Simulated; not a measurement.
## Electronic structure of GeSe in real space

Input

```
crystal:
  lattice:
    - [1.9834914602, 1.1451693285, 3.5327450417]
    - [-1.9834914602, 1.1451693285, 3.5327450417]
    - [0.0, -2.2903386569, 3.5327450417]
  atoms:
    - { symbol: Ge, position: [0.0089508428, 0.0089508428, 0.0089508428] }
    - { symbol: Se, position: [0.4700491572, 0.4700491572, 0.4700491572] }
basis:
  ecutwfc: 420
kpoints:
  mp_grid: { grid: [12, 12, 12] }
hamiltonian:
  xc: pbe
  dispersion: d3bj
scf:
  occupations: { method: gaussian, width: 0.02 }
output:
  forces: true
  stress: true
  eigenvalues: true
  write_density: true
  write_potential: true
  elf: true
  volumetric_format: npy
relax:
  adjacent_minimum: "off"
  f_tol: 0.005
  max_steps: 80
  cell: { stress_tol: 0.05 }
```

Command:

```sh
dft run input.yaml --threads 1 --pin off --max-ram 2560MiB --backend cpu --events-out ev --progress --plain --runs-dir out
```

Below, planes, directions and counts refer to the conventional cell (a = 3.97 Å, b = 3.97 Å, c = 10.60 Å, α = 90.00°, β = 90.00°, γ = 120.00°).

The fields are those of the relaxed geometry.

Space group R3m; a generated structure, not necessarily the stable one.

Level of theory: DFT PBE+D3(BJ), scalar-relativistic, plane waves, PAW.

Core electrons are frozen (PAW), and the valence fields are smoothed inside the atomic spheres.

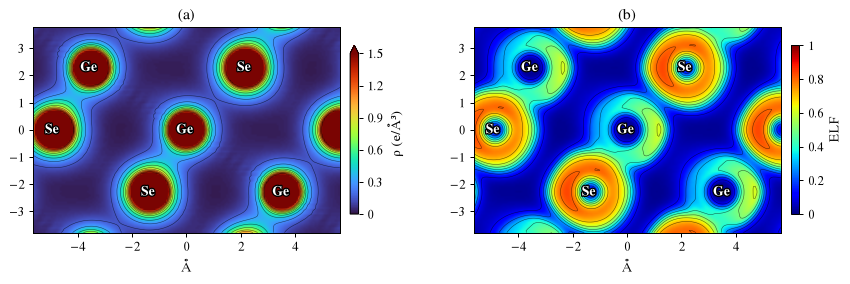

Figure 1. (a) valence pseudo-density; (b) electron localisation function on the (110) plane of the conventional cell.

What does the map show?

Answer. Atoms in the plane: Ge and Se. Ge–Se (2.66 Å): the density is about 0.38 e/Å³ at the midpoint; the ELF is about 0.60 at the midpoint. Between the atoms the lowest density in this plane is 0.02 e/Å³. The ELF also peaks beside Se, away from the bonds: lone-pair regions.

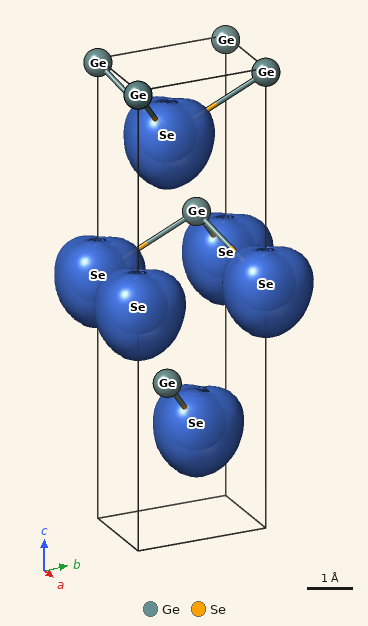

Figure 2. Isosurface of the electron localisation function at 0.75 (blue), seen slightly off an axis. Only the valence region is drawn (cores and ρ < 0.01 e/Å³ removed). Sticks mark near contacts.

What do the ELF domains correspond to?

Answer. At this value the surface marks out three regions wrapped around Se (the valence shell of each), counted in one cell of 6 atoms. Any copies at cell faces, edges or corners count once.

Does the calculation make it a metal, or give it a gap?

Answer. It is gapped, with a Kohn–Sham gap of 0.45 eV at the computed k-points, an upper bound to the gap of this method.

The PBE+D3(BJ) cell relaxation behind this (2 atoms in its input) needed 71 s of wall time on one thread of Arm Neoverse N1, with a peak memory of 0.49 GiB. The host was shared, so the time is rough. The program was a development build.
